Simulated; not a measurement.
**BP: density, localisation and related maps**

Input file:

```
crystal:
  lattice:
    - [3.9135738802, -1.6186115439, -0.9874963462]
    - [3.9135738802, 1.6186115439, -0.9874963462]
    - [-2.2032071197, 0.0, 4.8912982713]
  atoms:
    - { symbol: B, position: [0.0792441325, 0.0792441325, 0.9476252423] }
    - { symbol: B, position: [0.9207558675, 0.9207558675, 0.0523747577] }
    - { symbol: P, position: [0.4019405422, 0.4019405422, 0.2415291018] }
    - { symbol: P, position: [0.5980594578, 0.5980594578, 0.7584708982] }
kpoints:
  mp_grid: { grid: [10, 10, 8] }
  band_path:
    path:
      - [0.0, 0.0, 0.0]
      - [-0.3154786906, 0.3154786906, 0.0]
      - [-0.6845213094, -0.3154786906, 0.0]
      - [-0.5, -0.5, 0.0]
      - [-0.5, -0.5, 0.5]
      - [-0.7457366395, -0.2542633605, 0.5]
      - [-0.2542633605, 0.2542633605, 0.5]
      - [0.0, 0.0, 0.5]
      - [-0.5, 0.0, 0.5]
    npoints: 1
hamiltonian:
  xc: r2scan
  dispersion: rvv10
scf:
  occupations: { method: fermi_dirac, width: 0.03 }
  n_extra_bands: 5
output:
  forces: true
  stress: true
  eigenvalues: true
  write_density: true
  write_potential: true
  elf: true
  volumetric_format: npy
```

Run with:

```sh
dft run input.yaml --threads 2 --pin off --max-ram 2211MiB --backend cpu --events-out ev --progress --plain --runs-dir out
```

Below, planes, directions and counts refer to the conventional cell (a = 8.07 Å, b = 3.24 Å, c = 5.36 Å, α = 90.00°, β = 128.41°, γ = 90.00°).

Space group C2/m; a cell that goes back to a database of computed crystals (as listed there, or changed since), not necessarily the ambient phase; started from the InSe-12 prototype, which need not be the ambient phase.

Method: DFT, r2SCAN+rVV10, plane waves, PAW.

Core electrons are frozen (PAW), and the valence fields are smoothed inside the atomic spheres.

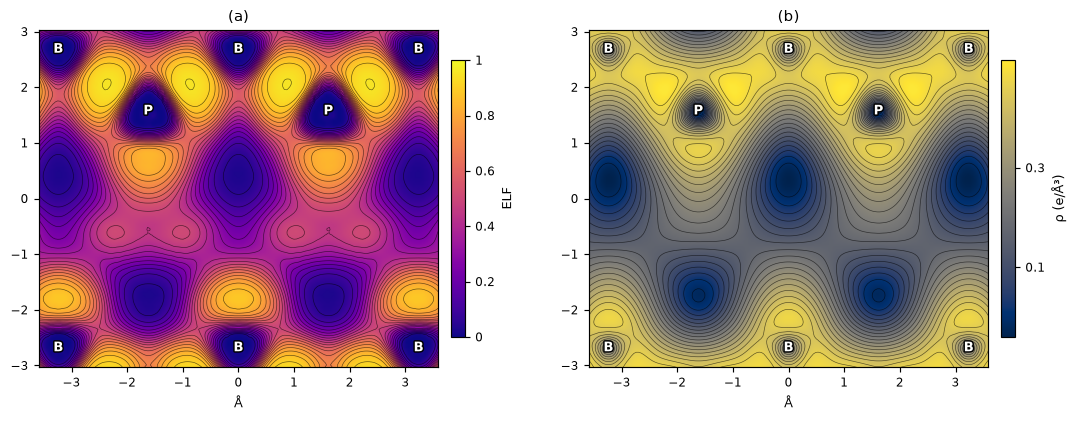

Figure 1. (a) ELF; (b) valence pseudo-density on the (100) plane of the conventional cell.

Describe what can be read from this map.

Answer. The section cuts through B and P sites. B–P (1.97 Å): ρ is about 0.9 e/Å³ halfway; the ELF peaks at about 0.95 between the atoms, as expected for a shared electron pair. Between the atoms the lowest density in this plane is 0.05 e/Å³.

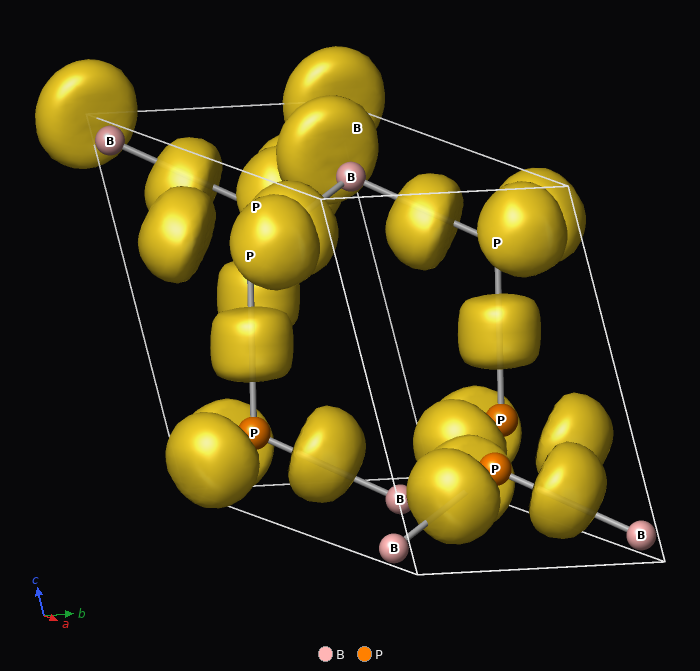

Figure 2. Isosurface of the ELF at 0.8 (yellow), seen slightly off an axis. Only the valence region is drawn (cores and ρ < 0.01 e/Å³ removed). Sticks mark near contacts.

What do the ELF domains correspond to?

Answer. The ELF exceeds this value in two regions between bonded B–B atoms (shared pairs), twelve regions between bonded B–P atoms (shared pairs) and two regions between bonded P–P atoms (shared pairs), counted in one cell of 8 atoms. Any copies at cell faces, edges or corners count once. Along the contacts the grid gives the following. B–B (1.69 Å): the ELF peaks at about 0.95 between the atoms (a covalent bond).

Metal or insulator at this level of theory?

Answer. It is gapped, with a Kohn–Sham gap of 0.45 eV at the computed k-points (the band edges may lie off the mesh, which would make the gap smaller).

Timing: the r2SCAN+rVV10 single point behind this (4 atoms in its input) took 21 s on 2 threads of AMD EPYC 7R43 (Zen 3), with a peak memory of 0.79 GiB. The host was shared, so the time is rough. The program was a development build.
